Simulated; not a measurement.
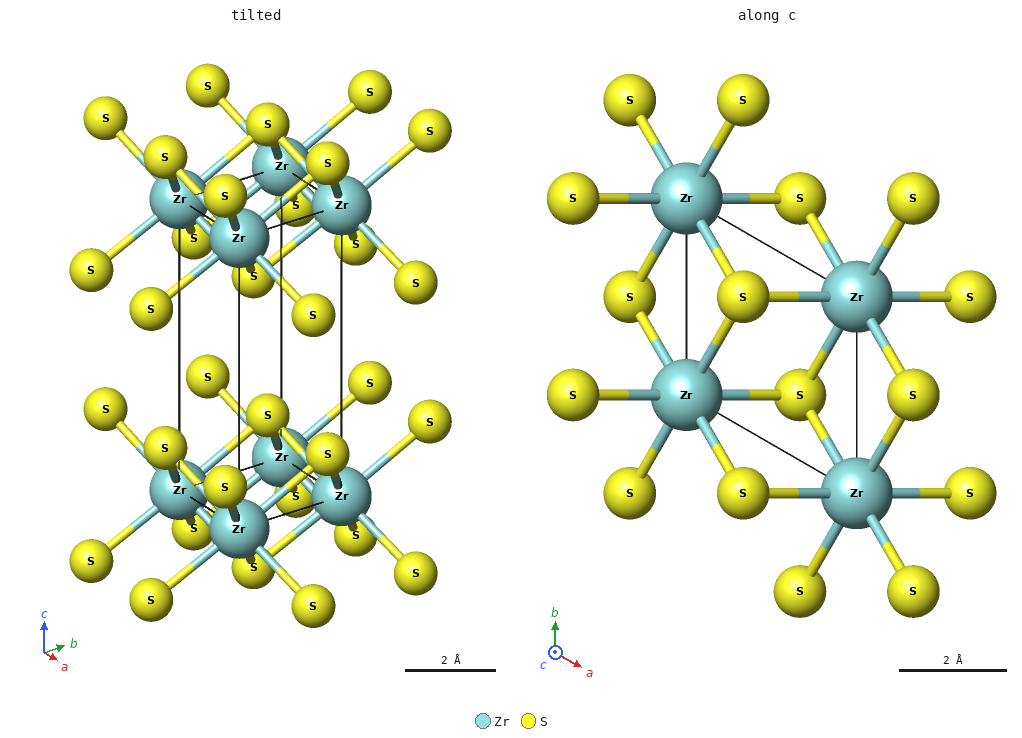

Structure drawing (ball-and-stick), viewed slightly off an axis and along the c axis. The wireframe shows the unit cell. Some neighbours outside the box are added.

The composition is ZrS₂.

What are the neighbours of Zr?

Six S in an octahedral arrangement at about 2.6 Å. Some metal-metal contacts may not be counted.

Which atoms are bonded to S?

Three Zr in a trigonal pyramidal arrangement at about 2.6 Å.

What kind of network do the bonds form?

The contacts within bonding distance build ZrS2 layers parallel to (001).

Identify the parent structure behind the distortion.

Strictly the space group is P3m1 (No. 156, within 0.01 Å). It is a distorted form of a primitive hexagonal structure, space group P-3m1 (No. 164) within 0.25 Å: cadmium iodide (CdI₂, 1T) type.

The structure was taken from a structure type known for this compound. The cell was then strained or its atoms displaced on purpose. It was run through an electronic-structure code as a DFT input.

At this level of theory the run's own cell isn't at rest (forces up to 0.7 eV/Å), so its distances can differ from those at equilibrium, the more so the softer the solid.

Timing: a run of the PBE single point behind this (3 atoms in its input) took 3.3 s of wall time on 2 threads of Arm Neoverse V2, with a peak memory of 0.41 GiB. Launch command: `dft run input.yaml --threads 2 --pin off --max-ram 2662MiB --backend cpu --events-out ev --progress --plain --runs-dir out`. The host was shared, so the time is rough. The program was a development build.
